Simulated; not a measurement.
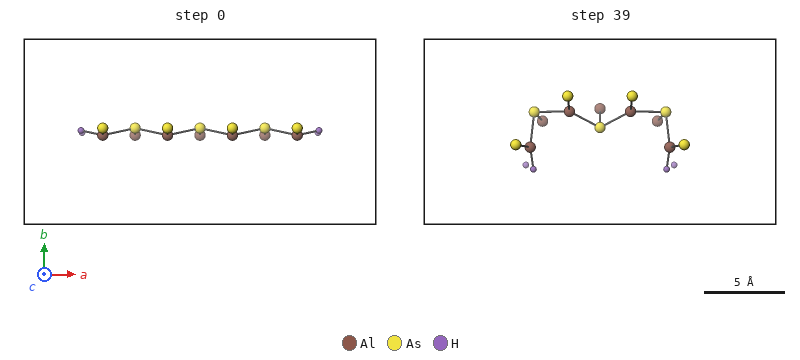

The structure of a wire of composition Al₇As₇H₄ before (left) and after (right) a relaxation, at one scale.

The picture is a ball-and-stick view of the cell of the calculation, with the vacuum cut short (origin shifted), seen along the c axis.

Case: armchair ribbon, 7 formula units a period, edges capped with H.

The calculation used DFT PBE, scalar-relativistic, plane waves, PAW. (plane-wave cutoff 420 eV; k-point mesh 1 × 1 × 5; occupations gaussian; smearing width 0.05 eV; no spin polarisation; cell relaxed at fixed a, b, alpha, beta, gamma; force threshold 0.02 eV/Å; at most 45 steps)

Question: Describe what moved and what it gained.

Answer: The largest moves relative to the centre of the atoms, 4.08 Å, are those of H atoms. Largest moves by element: H 4.08 Å, As 2.01 Å, Al 1.88 Å. Along the periodic axis the drawn cell goes c 7.029 → 6.489 Å (−7.7 %). Near-neighbour distances that change, for instance: Al–As 2.384 → 2.447 Å, Al–As 2.384 → 2.427 Å, As–H 1.520 → 1.535 Å. Bond angles that change, for instance: Al–As–Al 116.7° → 86.8°, Al–As–H 116.7° → 93.4°, Al–As–Al 116.7° → 98.3°. The energy falls by 1.459 eV per cell of the calculation in 35 accepted moves (39 points after the start). The largest force component goes from 0.34 to 0.013 eV/Å. The line search rejected the trial steps at points 5, 22, 34 of the run, counted from 0. At 1 point the geometry stayed and the basis and grid were re-selected for the new cell (energy shift of 5.2 meV per cell of the calculation at most each time).

The PBE cell relaxation behind this (18 atoms in its input) took 11 min of wall time on 4 threads of Arm Neoverse V1, with a peak memory of 2.2 GiB. Launch command: `dft run input.yaml --threads 4 --pin off --max-ram 11264MiB --backend cpu --events-out ev --progress --plain --runs-dir out`. The host was shared with other jobs. The program was a development build.
